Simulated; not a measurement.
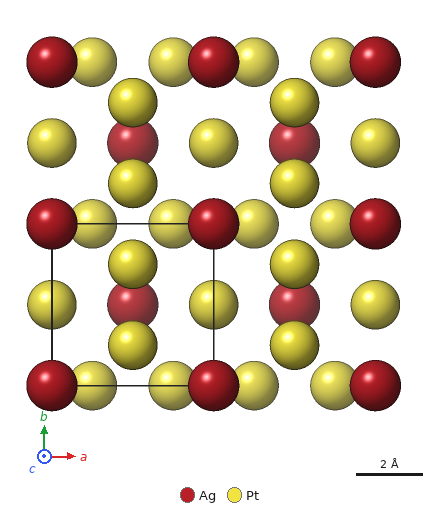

Starting structure of a crystal of AgPt3 (built on the A15_223 type) (coarse preliminary run). The picture is a spheres-only view of the cell of the calculation, repeated 2 × 2 × 1 with one cell outlined, seen along the c axis.

Case: A15 type (Pm-3n, No. 223).

Theory: DFT PBE, scalar-relativistic, plane waves, PAW.

Input
```yaml
crystal:
  lattice:
    - [4.9447050208, 0.0, 0.0]
    - [0.0, 4.9447050208, 0.0]
    - [0.0, 0.0, 4.9447050208]
  atoms:
    - { symbol: Ag, position: [0.0, 0.0, 0.0] }
    - { symbol: Ag, position: [0.5, 0.5, 0.5] }
    - { symbol: Pt, position: [0.0, 0.5, 0.25] }
    - { symbol: Pt, position: [0.0, 0.5, 0.75] }
    - { symbol: Pt, position: [0.25, 0.0, 0.5] }
    - { symbol: Pt, position: [0.75, 0.0, 0.5] }
    - { symbol: Pt, position: [0.5, 0.75, 0.0] }
    - { symbol: Pt, position: [0.5, 0.25, 0.0] }
basis:
  ecutwfc: 420
kpoints:
  mp_grid: { grid: [4, 4, 4] }
hamiltonian:
  xc: pbe
scf:
  occupations: { method: gaussian, width: 0.1 }
  lower_state_search: "off"
output:
  forces: true
  stress: true
  eigenvalues: true
relax:
  adjacent_minimum: "off"
  f_tol: 0.04
  max_steps: 70
  cell: { stress_tol: 0.4 }
```

Launched with:
```bash
dft run input.yaml --threads 1 --pin off --max-ram 2560MiB --backend cpu --events-out ev --progress --plain --runs-dir out
```

Q: Where does the relaxation end?

A: No atom moves by more than 0.005 Å relative to the cell. The volume changes by +10.2 %, with a = b = c 4.945 → 5.108 Å (+3.3 %). Among the contacts that change: Ag1–Pt3 2.764 → 2.855 Å, Pt3–Pt4 2.472 → 2.554 Å. The space group stays Pm-3n (No. 223). The energy falls by 0.816 eV per cell of the calculation in 3 accepted moves (4 points after the start). All forces vanish by symmetry, so only the cell relaxes. Pressure: 23.30 GPa at the start and 0.14 GPa at the end. At 1 point the geometry stayed and the basis and grid were re-selected for the new cell (energy shift of 4.4 meV per cell of the calculation at most each time).

Step by step:

```tsv
step	E − E(0), meV/atom	pressure, GPa	volume, Å³/atom	note
0	0.00	23.30	15.112	
1	-83.25	-7.17	17.432	
2	-100.57	-1.60	16.824	
3	-101.41	0.17	16.657	
4	-101.95	0.14	16.657	same geometry, new basis
```

The structure at the end:

```
Ag Pt
1.0
     5.10776    0.00000    0.00000
     0.00000    5.10776    0.00000
     0.00000    0.00000    5.10776
Ag Pt
2 6
Cartesian
  0.0000 0.0000 0.0000
  2.5539 2.5539 2.5539
  0.0000 2.5539 1.2769
  0.0000 2.5539 3.8308
  1.2769 0.0000 2.5539
  3.8308 0.0000 2.5539
  2.5539 3.8308 0.0000
  2.5539 1.2769 0.0000
```

After the run, drawn alike:

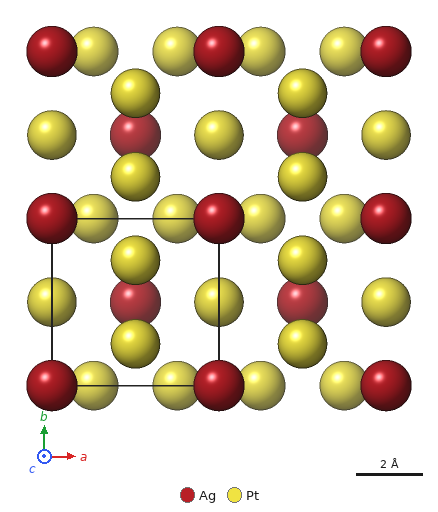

The PBE cell relaxation behind this (8 atoms in its input) took 35 s on one thread of Intel Xeon Platinum 8375C (Ice Lake), with a peak memory of 0.5 GiB. The host was shared, so the time is rough. The program was a development build.
